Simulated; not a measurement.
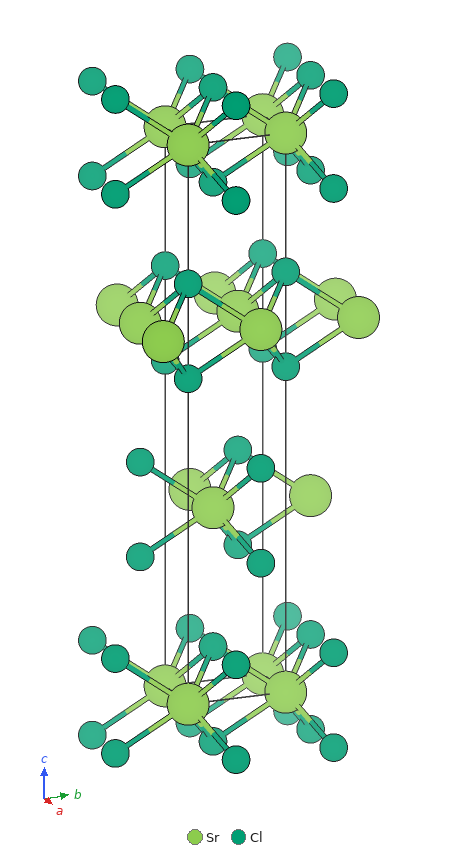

Structure drawing (ball-and-stick), viewed slightly off an axis. The conventional unit cell is drawn as a box. Atoms just outside the outline that bond to atoms inside are added.

SrCl2, space group R3m (No. 160), a = 4.338 Å, b = 4.338 Å, c = 19.141 Å, α = 90.00°, β = 90.00°, γ = 120.00°. Origin of the cell: a structure type filled with these elements by a generator (whether the compound takes this form wasn't checked). The cell was then strained or its atoms displaced on purpose. It was run through an electronic-structure code as a DFT input.

This one geometry was computed with an electronic-structure code (DFT, plane waves, PAW) at three levels of theory: PBE, HSE06 and r2SCAN.

How does the band gap change with the level of theory?

PBE: a gap of 4.11 eV, direct; r2SCAN: a gap of 4.63 eV, direct; HSE06: a gap of 5.33 eV, direct.

Collect the results in a table.

| level | cutoff (eV) | k-mesh of the run's cell | gap (eV) | pressure (GPa) |
| --- | --- | --- | --- | --- |
| PBE | 420 | 8×8×8 | 4.11 | -0.8 |
| HSE06 | 420 | 6×6×6 | 5.33 | -1.2 |
| r2SCAN | 500 | 8×8×8 | 4.63 | -1.3 |

Gaps are taken on the k-mesh, the band path or extra points of each run.

Wall time of the runs with 3 atoms in the input: PBE single point, 6.1 s; r2SCAN single point, 14 s; HSE06 single point, 5.8 min. They ran on 2 threads (processor not recorded). Each time covers all that its run computed. The program was a development build.
